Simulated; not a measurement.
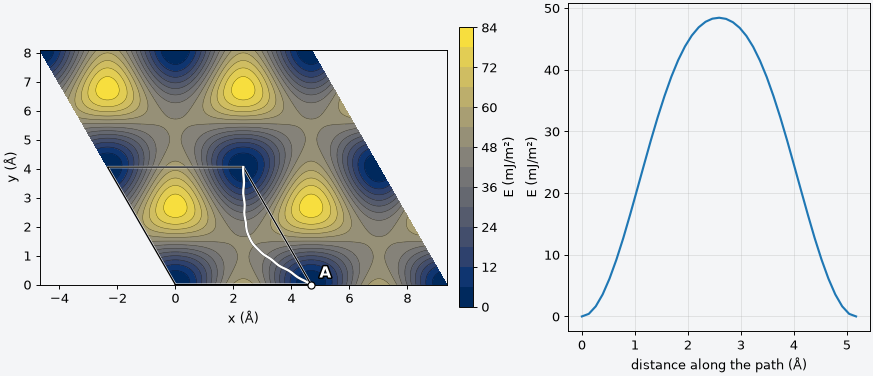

A bilayer of two CdTe sheets of the honeycomb type, the upper one turned by 180 degrees about the normal (4 atoms in the cell). The upper layer of a bilayer is slid over the lower one; relaxed at each slide: nothing; the origin of the map has Te4 above Cd1; the distance between the facing planes is held at 4.00 Å. Places are given modulo a cell vector. The map is drawn in real space over the plane of the slide. The grid has 9 × 9 points; 19 points were computed and 62 follow by symmetry. Energies are in mJ/m², from the lowest grid point. At a held distance the lowest stacking need not be the one that binds best once the distance relaxes. Level of theory: DFT PBE+D3(BJ), scalar-relativistic, plane waves, PAW. Settings: cutoff 420 eV, k-mesh 6×6×1, gaussian smearing 0.05 eV, no spin polarisation.

The picture shows filled contours, a line along the lowest path, the outline of one cell of the 2 × 2 shown, the energy along the path at the right, the start A. Between grid points the surface is interpolated.

Describe the path and its barrier.

Answer. The easiest path leads from the well at (0/9, 0/9) of the cell vectors to its copy one period on. Its highest point lies about 48 mJ/m² above the bottom of the first well on the interpolated surface, at about (0.74, 0.37) of the cell vectors. This is the barrier on the constrained surface; relaxing the other coordinates would change it.

PAW datasets: the set soft_1.

Timing: the run behind this (4 atoms in its input) took 8.1 min on one thread of Arm Neoverse V1. Launch command: `dft run input.yaml --threads 1 --pin off --max-ram 3072MiB --backend cpu --events-out ev --progress --plain --runs-dir out`. The host was shared, and the program was a development build.
